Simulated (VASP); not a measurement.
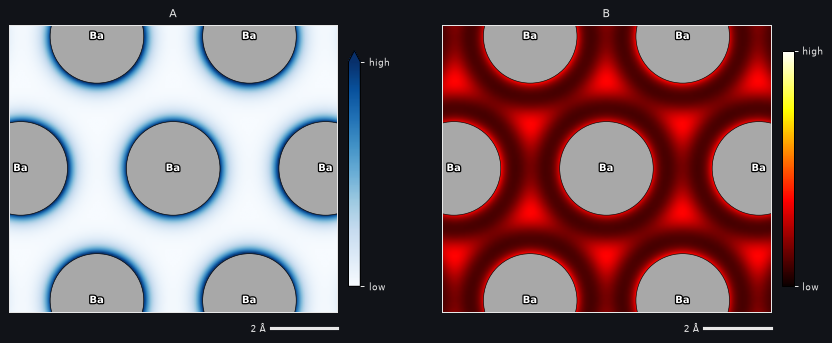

Ba: 2 fields on the (111) plane of the conventional cell, with unlabelled colour scales. Grey discs cover the atomic cores.

Space group Fm-3m; a generated structure, not necessarily the stable one.

Theory: Kohn-Sham DFT of a periodic cell, BLYP, VASP PAW PBE potentials, recommended (VASP 6.6.1).

Match the panels to the quantities (electron localisation function and valence pseudo-density).

Answer. Panel A: valence pseudo-density. Panel B: electron localisation function. From the grid: Ba–Ba (4.56 Å): the density is about 0.04 e/Å³ at the midpoint; the ELF is about 0.15 at the midpoint: no localised pair shows between them.

The BLYP single point behind this took 2.2 min of wall time on one MPI rank of Intel Xeon Platinum 8375C (Ice Lake). The command was `mpirun -np 1 vasp_std > vasp.out`. The host was shared, so the time is rough.
